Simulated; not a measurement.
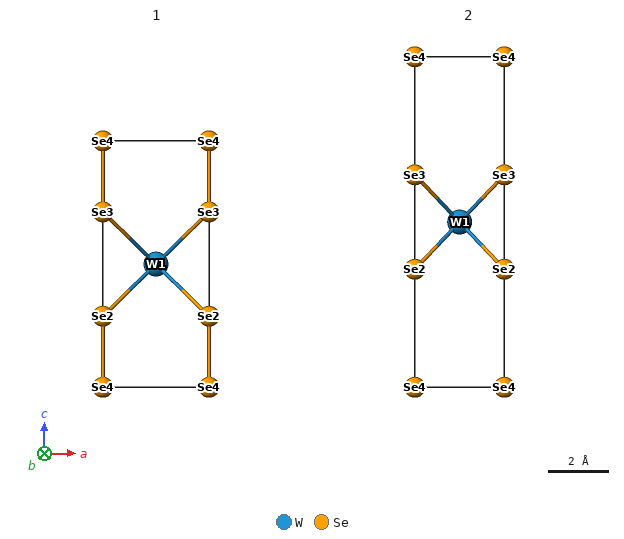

Two geometries of crystalline WSe3 (a generated structure, set up in P4/mmm) (coarse preliminary run), drawn at one scale. One is the start of a relaxation, the other its converged end. Style: ball-and-stick. Shown: the cell of the calculation, along the b axis.

Theory: DFT PBE, scalar-relativistic, plane waves, PAW. Set-up: plane-wave cutoff 420 eV; k-point mesh 6 × 6 × 2; occupations gaussian; smearing width 0.1 eV; no spin polarisation; cell and atoms relaxed; force threshold 0.04 eV/Å; at most 70 steps.

### Which one is relaxed?

Structure 2 is the relaxed one. Over 13 accepted moves (17 points after the start) the energy falls by 816 meV per atom. Largest force component: 3.2 eV/Å at the start, 0.0093 eV/Å at the end. The pressure goes from −11.98 to 0.09 GPa. The line search rejected the trial steps at points 9, 15 of the run, counted from 0. At 2 points the geometry stayed and the basis and grid were re-selected for the new cell (energy shift of 3.8 meV per atom at most each time). The largest moves relative to the cell, 0.77 Å, are those of Se2 and Se3. Se3 goes along −c. W stays in place. Cell: a = b 3.577 → 3.014 Å (−15.7 %), c 8.297 → 11.129 Å (+34.1 %). Volume −4.8 %. Among the contacts that change: Se2–Se4 2.393 → 3.976 Å, W1–W1 3.577 → 3.014 Å, Se2–Se2 3.577 → 3.014 Å, W1–Se2 3.079 → 2.659 Å. Near contacts open: Se2–Se4 (2.39 → 3.98 Å), Se3–Se4 (2.39 → 3.98 Å). Bond angles that change, for instance: W1–Se2–W1 110.5° → 106.6°. The space group stays P4/mmm (No. 123). The run took 72 s on 1 thread of Arm Neoverse V2, with other jobs on the host, peak memory 0.39 GiB.

Limits of the set-up: the k-point mesh may be coarse for a cell with partly filled bands.
